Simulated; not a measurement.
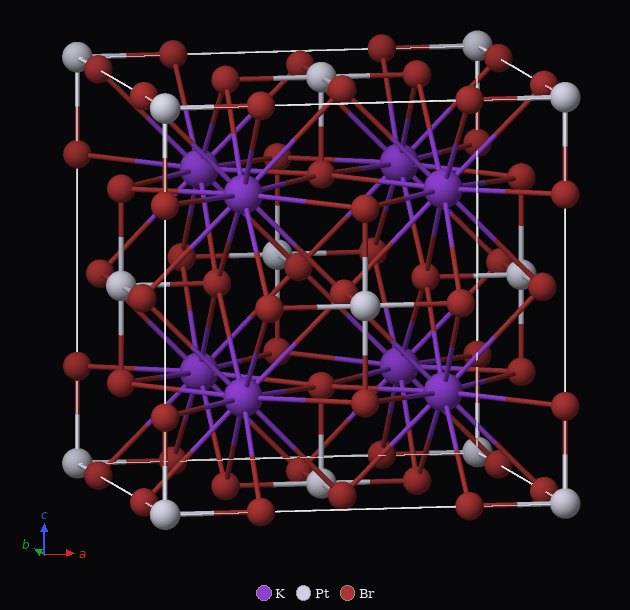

A ball-and-stick rendering, viewed slightly off an axis. The outline marks the conventional unit cell. Cell: a = 10.11 Å, b = 10.11 Å, c = 10.11 Å, α = 90.00°, β = 90.00°, γ = 90.00°.

The geometry is that of a generated cell, made by putting these elements into a known structure type (the compound may or may not exist in this form), without relaxation. The program was used for an electronic-structure calculation on it.

**Caption:**

The formula is K$_{2}$PtBr$_{6}$. Space group: Fm-3m (No. 225). Lattice: face-centred cubic. With Z = 4, the cell contains 8 K, 4 Pt, 24 Br. K is linked to twelve Br in a cuboctahedral arrangement at about 3.6 Å. Pt sits among six Br in an octahedral arrangement at about 2.4 Å. Each Br has four K and one Pt in a distorted square pyramidal arrangement (about 3.6 Å to K, 2.4 Å to Pt). With all bonds counted the structure is a three-dimensional framework. Leaving out the bonds to K, what remains is separate PtBr6 groups.

Run with DFT, PAW plane waves, r2SCAN and these settings: 500 eV cutoff, k-points about 0.22 Å⁻¹ apart, Gaussian smearing of 0.01 eV, no spin polarisation.

**Is it conducting or gapped at this level?**

A semiconductor at this level, with a gap of 1.58 eV on the k-mesh.

**Give the Bader charge of each element.**

K +0.87 e; Pt +0.67 e; Br -0.40 e.

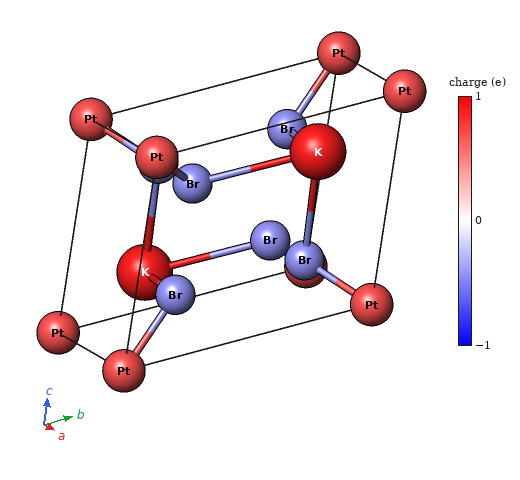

The atoms coloured by those charges. The run's cell of 9 atoms is drawn, so axes and origin can differ from the first picture.

**Is the structure relaxed at this level of theory?**

No. The largest force is 0.82 eV/Å, on Br. The pressure is 3.6 GPa, so the cell would expand.

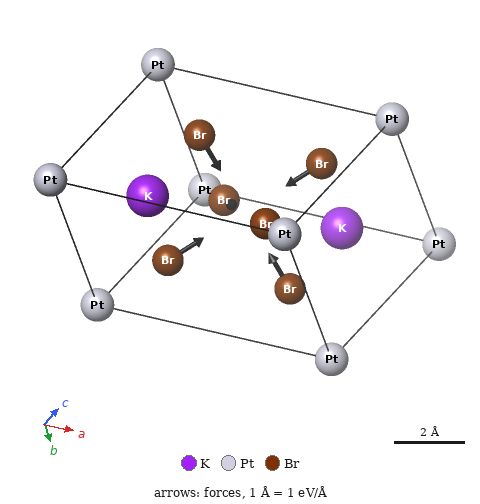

The forces as arrows. The run's cell of 9 atoms is drawn, so axes and origin can differ from the first picture.

Timing: the run behind this (9 atoms in its input) needed 1.8 min (wall time) on one thread (processor not recorded). The program was a development build.
